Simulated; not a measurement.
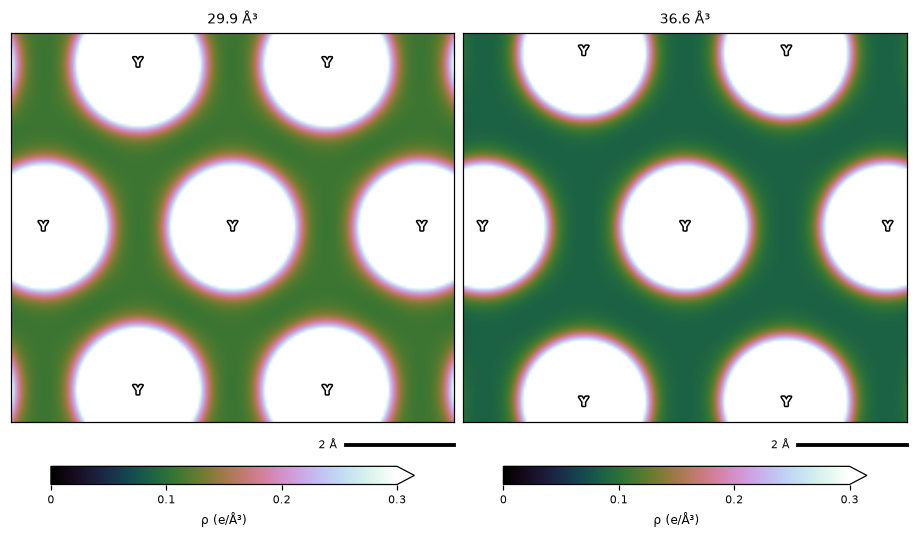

Y. The valence charge density (pseudo) of cells scaled evenly to different volumes (given per atom above each panel), on the (100) plane of each (indices in the axes of the cell below), at one length scale and on one colour scale.

A generated structure, not necessarily the stable one; computed without spin polarisation.

All numbers below come from DFT, RPBE, plane waves (420 eV) with PAW, scalar-relativistic.

Core electrons are frozen (PAW), and the valence fields are smoothed inside the atomic spheres.

The largest cell:

```
Y
1.0
     0.00000    2.63649    2.63649
     2.63649    0.00000    2.63649
     2.63649    2.63649    0.00000
Y
1
Direct
  0.00000 0.00000 0.00000
```

| volume (Å³/atom) | Y–Y contact in the plane (Å) | ρ at its midpoint (e/Å³) | pressure (GPa) | 
| --- | --- | --- | --- |
| 29.87 | 3.483 | 0.109 | 5.6 | 
| 33.94 | 3.634 | ? | ? | 
| 36.65 | 3.729 | 0.086 | −2.4 | 

Question: Estimate the missing row, and compare with the calculation.

Answer: Over the known rows ln ρ falls by 0.96 per Å of Y–Y distance (the line through the two), which gives 0.094 e/Å³ at 3.634 Å; the calculation gives 0.094 e/Å³. For the pressure, a straight line in volume between the neighbouring rows gives 0.8 GPa; the calculation gives 0.0, lower because pressure rises ever faster on compression.

Run times: 3 timed runs behind this (RPBE equation of state) took 0.68 to 0.9 s of wall time each, on 2 threads of Intel Xeon 6975P-C (Granite Rapids). The hosts were shared, and the program was a development build.
